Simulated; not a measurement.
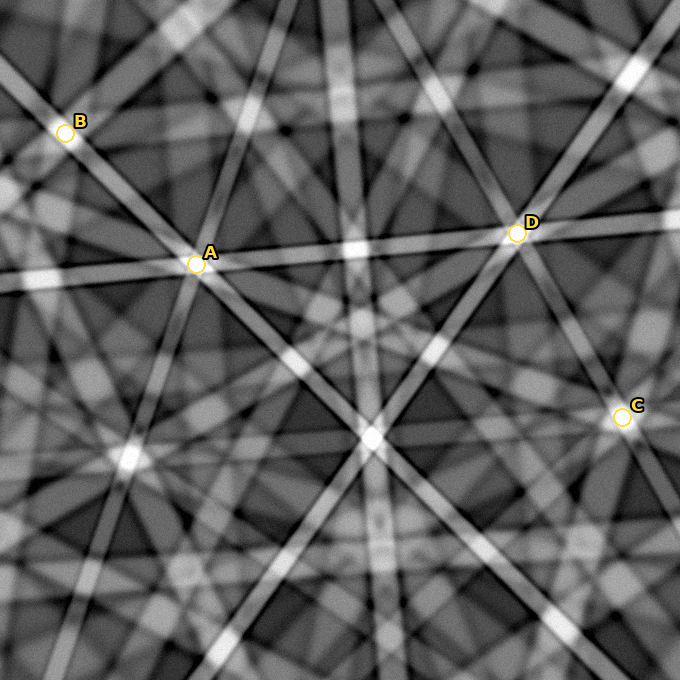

Simulated Kikuchi (electron backscatter) pattern at 30 kV: kinematic bands of width 2θ(Bragg) in gnomonic projection, seen from the camera side; the frame spans ±31° from its centre. Crystal: Hg, space group P6_3/mmc (No. 194), a = 3.46 Å, c = 5.40 Å (hexagonal axes). Structure: the input geometry of an electronic-structure calculation (not necessarily at equilibrium); the starting structure was generated, so it need not be a known form of this composition.

```
Hg
1.0
     3.46422    0.00000    0.00000
    -1.73211    3.00010    0.00000
     0.00000    0.00000    5.40249
Hg
2
Direct
  0.33333 0.66667 0.75000
  0.66667 0.33333 0.25000
```

Pole A is [101] and pole B is [1-12].

Index the poles C and D.

C is [221], 43.1° from A and 57.5° from B. D is [111], 31.3° from A and 42.6° from B.

Which band joins A and B, and how wide is it?

It comes from the planes common to both zones. The strongest order is 1 -1 -1 with d = 2.623 Å, so the band is 2θ = 1.5° wide (λ = 0.0698 Å).

Cost: the r2SCAN single point behind this (2 atoms in its input) took 22 s (wall time) on 2 threads (processor not recorded). The program was a development build.
